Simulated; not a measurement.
# Calculations on Si$_{48}$C$_{47}$

## 1. Relaxation

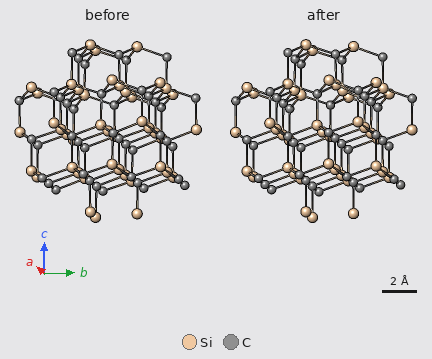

The structure of a defect cell of composition Si48C47 (cell charge +1) before (left) and after (right) a relaxation, at one scale.

A ball-and-stick model of the atoms within 5.8 Å of the atom that moves most (axes of the cell of the calculation), seen from a free direction.

All numbers below come from an electronic-structure code, DFT, PBEsol, PAW, plane waves. Set-up: plane-wave cutoff 420 eV; k-point mesh 1 × 1 × 1; mesh shifted by (0.25, 0.25, 0.25); collinear spin; atoms relaxed in a fixed cell; force threshold 0.03 eV/Å; at most 80 steps.

Question: Describe what moved and what it gained.

Answer: Over 5 accepted moves (7 points after the start) the energy falls by 1.543 eV per cell of the calculation. Largest force component: 1.8 eV/Å at the start, 0.021 eV/Å at the end. The line search rejected the trial steps at points 3, 6 of the run, counted from 0. A Si atom moves most: 0.11 Å along [1 −3 −2]. Largest moves by element: Si 0.11 Å, C 0.08 Å. The cell stays as it was. Near-neighbour distances that change, for instance: C–Si 1.813 → 1.904 Å, C–Si 1.970 → 1.882 Å, C–Si 1.918 → 1.858 Å, C–Si 1.830 → 1.882 Å. Among the angles between lasting bonds that change: C–Si–C 108.5° → 113.4°, C–Si–C 112.7° → 108.1°, C–Si–C 107.9° → 112.1°. Cost: 12 s on 1 × NVIDIA GB300 Max-Q with 32 threads of Arm Neoverse-V2, peak memory 2 GiB.

Limits of the set-up: the cell is charged, on a uniform background, and energies carry no finite-size correction.

## 2. Relaxation

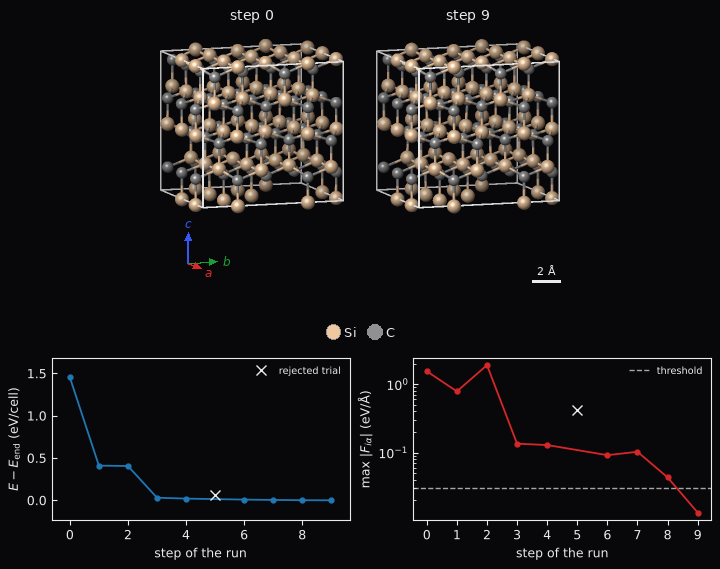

First and last geometry of a relaxation of a defect cell of composition Si48C47, with the history of the run. Style: ball-and-stick. Shown: the cell of the calculation (origin shifted), slightly off an axis.

All numbers below come from DFT, PBEsol, PAW, plane waves. (plane-wave cutoff 420 eV; k-point mesh 1 × 1 × 1; mesh shifted by (0.25, 0.25, 0.25); collinear spin; atoms relaxed in a fixed cell; force threshold 0.03 eV/Å; at most 80 steps)

**Read the history and describe the run.**

It converged. The energy falls by 1.453 eV per cell of the calculation in 8 accepted moves (9 points after the start). Largest force component: 1.5 eV/Å at the start, 0.013 eV/Å at the end. The line search rejected the trial step at point 5 of the run, counted from 0. The largest move is that of a Si atom, 0.18 Å along [−1 −2 0]. By element the largest moves are Si 0.18 Å, C 0.14 Å. The lattice vectors keep their values. Among the contacts that change: Si–Si 3.093 → 2.779 Å, C–Si 1.825 → 1.924 Å, C–Si 1.970 → 1.882 Å, C–Si 1.813 → 1.875 Å. Bond angles that change, for instance: C–Si–C 111.4° → 105.6°, Si–C–Si 110.4° → 105.3°, Si–C–Si 111.3° → 106.3°.

## 3. Defect

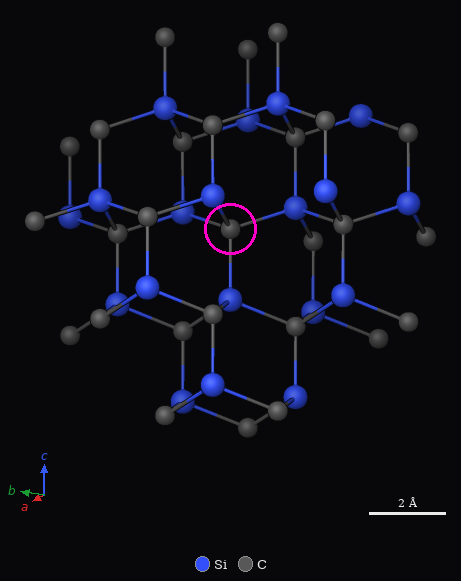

Perfect SiC. A ball-and-stick model of the atoms within 5.4 Å of one point, in a slice 5.0 Å thick across the line of sight, seen from a free direction.

The calculation used an electronic-structure code, DFT, PBEsol, PAW, plane waves. Set-up: plane-wave cutoff 420 eV; k-point mesh 1 × 1 × 1; mesh shifted by (0.25, 0.25, 0.25); collinear spin. Fermi-Dirac smearing of 0.01 eV. A uniform background neutralises the charged cell. The axes drawn are those of the host's conventional cell.

A carbon atom is taken out (a vacancy) at the ringed place, in charge state +2. The supercell has 96 sites, and the atoms are relaxed at the host's cell.

Q: Predict the relaxed surroundings of the defect.

A: Around the empty C site the host had 4 Si at 1.88 to 1.89 Å; after relaxation the nearest atoms are 4 Si at 1.99 to 2.01 Å. Of the host's atoms, a silicon atom moves furthest from its site, by 0.12 Å. The cell ends without a net magnetic moment.

The relaxed defect, seen from the same direction:

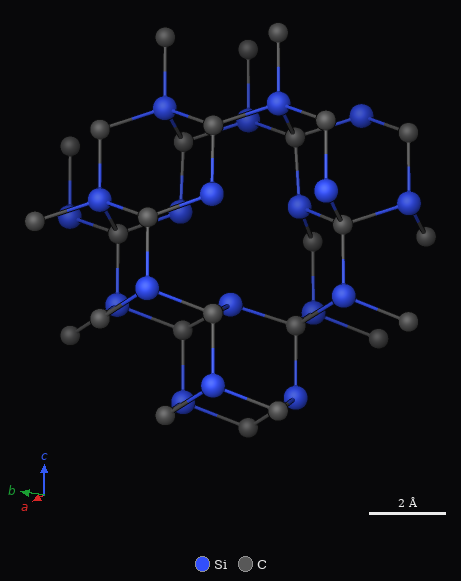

Limits of the set-up: the cell is charged, on a uniform background, and energies carry no finite-size correction.

## 4. Defect

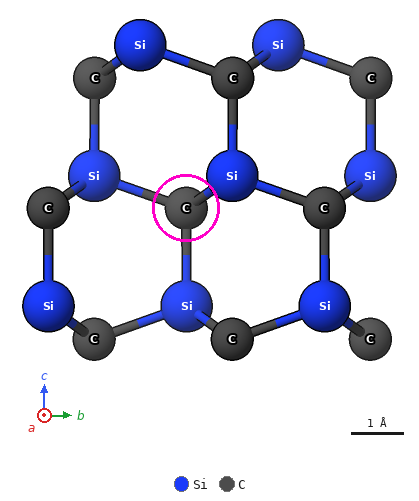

Perfect SiC. Style: ball-and-stick. Shown: the atoms within 4.6 Å of one point, in a slice 3.4 Å thick across the line of sight, along the a axis.

Theory: DFT, PBEsol, PAW, plane waves. Settings: plane-wave cutoff 420 eV; k-point mesh 1 × 1 × 1; mesh shifted by (0.25, 0.25, 0.25); collinear spin. Fermi-Dirac smearing of 0.01 eV. A uniform background neutralises the charged cell. The axes drawn are those of the host's conventional cell.

A carbon atom is taken out (a vacancy) at the ringed place, in charge state −1. The supercell has 96 sites, and the atoms are relaxed at the host's cell.

How do the neighbours respond?

Answer. Around the empty C site the host had 4 Si at 1.88 to 1.89 Å; after relaxation the nearest atoms are 4 Si at 1.77 to 1.82 Å. Of the host's atoms, a silicon atom moves furthest from its site, by 0.11 Å. The cell's net moment is 3.00 μB.

The relaxed defect, seen from the same direction:

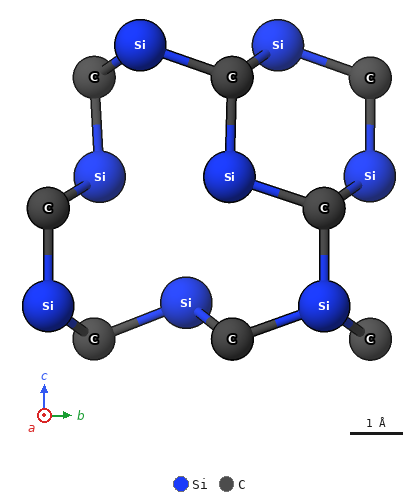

Limits of the set-up: the cell is charged, on a uniform background, and energies carry no finite-size correction.
